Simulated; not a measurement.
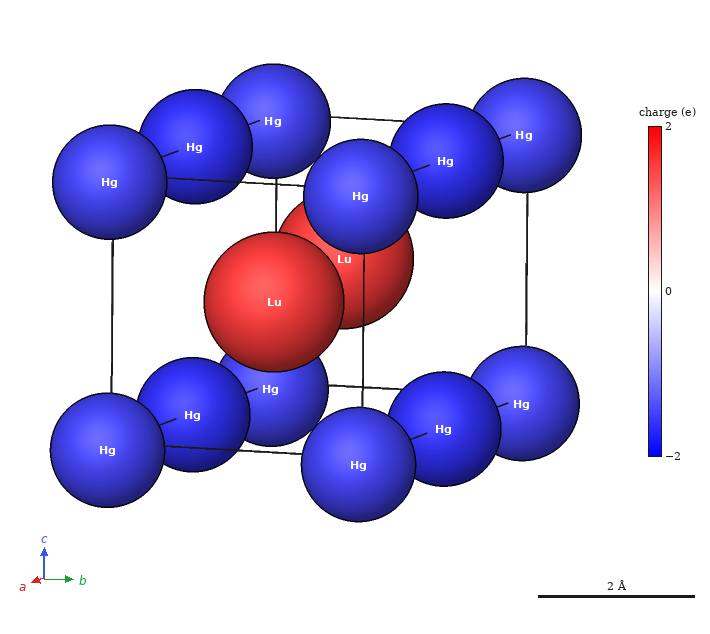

View slightly off an axis, drawn as a spheres-only model. The parallelepiped is the simulation cell. The atoms of this LuHg cell are coloured by their Bader charge.

Computational set-up: DFT, PAW plane waves, HSE06, a basis cut at 420 eV, a 2×4×3 k-point grid, Fermi-Dirac smearing of 0.1 eV, no spin polarisation. The pressure of the cell is 19 GPa.

### Which way does the charge move?

Most positive: Lu; most negative: Hg. Charges: about Lu +1.5 e; Hg -1.6 to -1.4 e.

Origin: a generated cell, made by putting these elements into a known structure type (the compound may or may not exist in this form), with the atoms shaken; unrelaxed. An electronic-structure calculation with the program was run on it.

At this level of theory the cell isn't at rest (compressed, at 19 GPa and force components up to 1.7 eV/Å), so its distances can differ from those at equilibrium, the more so the softer the solid.

Cost: the run behind this (4 atoms in its input) took 79 s (wall time) on 2 threads of Intel Xeon Platinum 8375C (Ice Lake). The host was shared, and the program was a development build.
